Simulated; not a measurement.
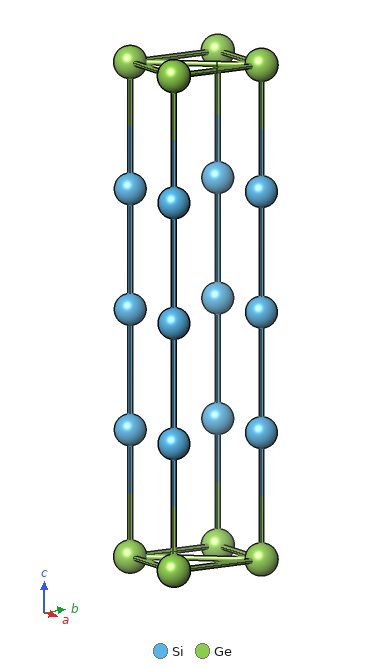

This ball-and-stick model is shown slightly off an axis. Atoms at the boundary of the conventional unit cell (the box) are drawn once for each face, edge or corner they touch. Cell: a = 2.71 Å, b = 2.71 Å, c = 10.11 Å, α = 90.00°, β = 90.00°, γ = 120.00°.

The cell started as a random cell made by a generator, so it need not be a real form of the compound. Earlier steps of the study may have refined or changed the cell and positions. It went into a calculation with the program.

### What can be read from this drawing?

Formula: Si3Ge. The atoms follow space group P6/mmm (No. 191); the Bravais lattice is primitive hexagonal. The cell comprises 1 formula unit: 3 Si, 1 Ge. The coordination shell of Ge holds six Ge and two Si (about 2.7 Å to Ge, 2.6 Å to Si). Si takes two kinds of site: 1b with two Si in a linear arrangement at about 2.5 Å; 2e with one Si and one Ge in a linear arrangement (about 2.5 Å to Si, 2.6 Å to Ge). The bonds build a three-dimensional framework.

Method used: DFT PBE, scalar-relativistic, plane waves, PAW. It ran with a 420 eV plane-wave basis, k-grid 21×21×6, Gaussian smearing of 0.1 eV, no spin polarisation.

### How large a gap does the method give, if there is one?

No gap: in this calculation bands cross the Fermi level.

### What are the atomic charges by Bader's partition?

Si -0.02 to +0.02 e; Ge -0.02 e.

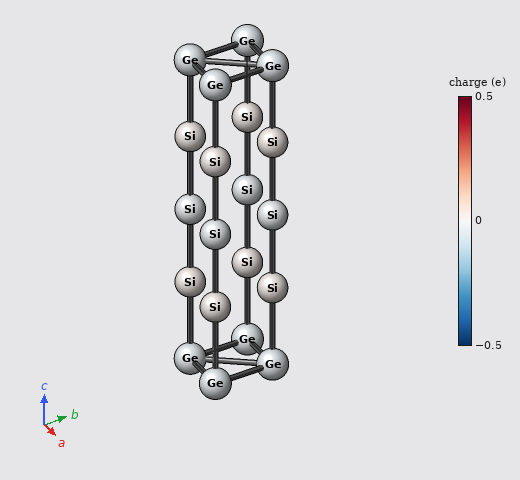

The atoms coloured by those charges. The run's cell of 4 atoms is drawn.

### Does this geometry sit at a stationary point of the energy?

Yes. All forces vanish to within 0.01 eV/Å. The pressure is 0.0 GPa, close to zero.

The PBE single point behind this (4 atoms in its input) took 58 s of wall time on one thread of Arm Neoverse V1, with a peak memory of 0.57 GiB. The command was `dft run input.yaml --threads 1 --pin off --max-ram 2048MiB --backend cpu --events-out ev --progress --plain --runs-dir out`. The host was shared with other jobs. The program was a development build.
